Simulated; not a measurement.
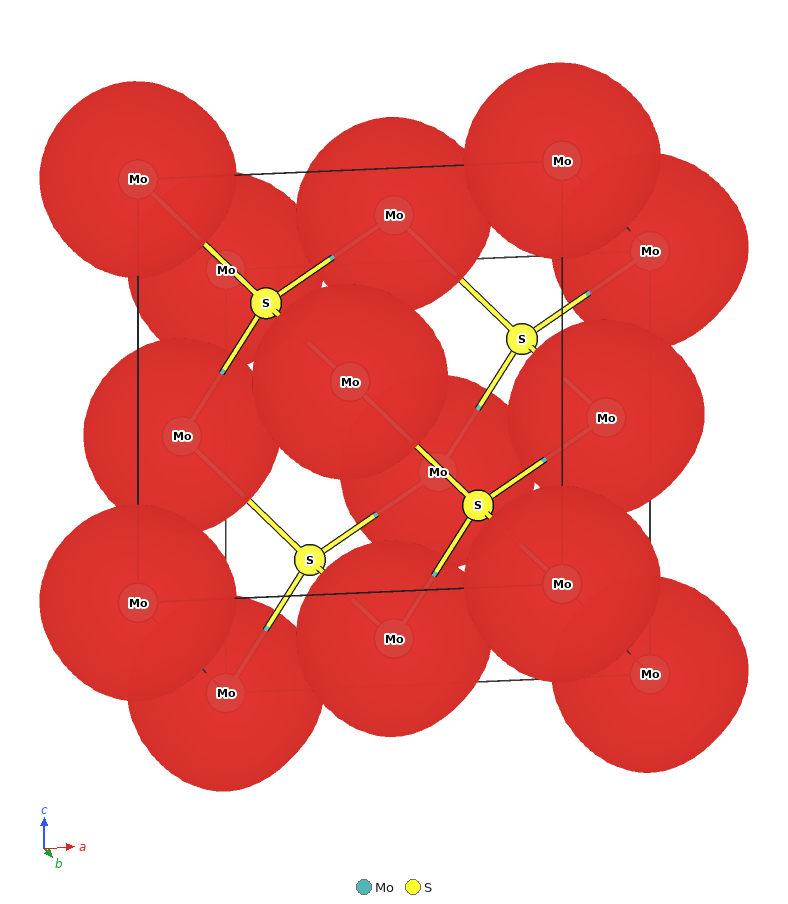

The picture shows: MoS. Isosurfaces of the spin density at +0.1 (red) and −0.1 e/Å³ (blue), seen at an oblique angle. Sticks mark near contacts.

Space group F-43m; started from the zinc blende prototype, which need not be the ambient phase; Hubbard U of 4.38 eV on Mo d only; spin-polarised.

All numbers below come from an electronic-structure code, DFT PBE+U, scalar-relativistic, plane waves, PAW.

The density is the valence pseudo-density of a PAW calculation; it isn't the true density close to the nuclei.

```yaml
crystal:
  lattice:
    - [5.95118, 0.00000, 0.00000]
    - [0.00000, 0.00000, -5.95118]
    - [0.00000, 5.95118, 0.00000]
  atoms:
    - { symbol: Mo, position: [0.50000, 0.50000, 0.00000] }
    - { symbol: Mo, position: [0.00000, 0.50000, 0.50000] }
    - { symbol: Mo, position: [0.00000, 0.00000, 0.00000] }
    - { symbol: Mo, position: [0.50000, 0.00000, 0.50000] }
    - { symbol: S, position: [0.25000, 0.75000, 0.25000] }
    - { symbol: S, position: [0.75000, 0.75000, 0.75000] }
    - { symbol: S, position: [0.75000, 0.25000, 0.25000] }
    - { symbol: S, position: [0.25000, 0.25000, 0.75000] }
```

> Which atoms carry the moments, and with what signs?

The largest spin moments sit on Mo: +3.0 μB (×4) in one cell of 8 atoms, with smaller moments on other sites: S (up to −0.23 μB): parallel main moments, as the calculation's own cell holds one site of this kind. The cell of the calculation (2 atoms) carries 4.0 μB of net spin moment. Only one sign reaches the isovalue.

Run time: a run of the PBE+U single point behind this (2 atoms in its input) needed 18 s (wall time) on one thread of Arm Neoverse V1, with a peak memory of 0.43 GiB. Command: `dft run input.yaml --threads 1 --pin off --max-ram 2560MiB --backend cpu --events-out ev --progress --plain --runs-dir out`. The host was shared with other jobs. The program was a development build.
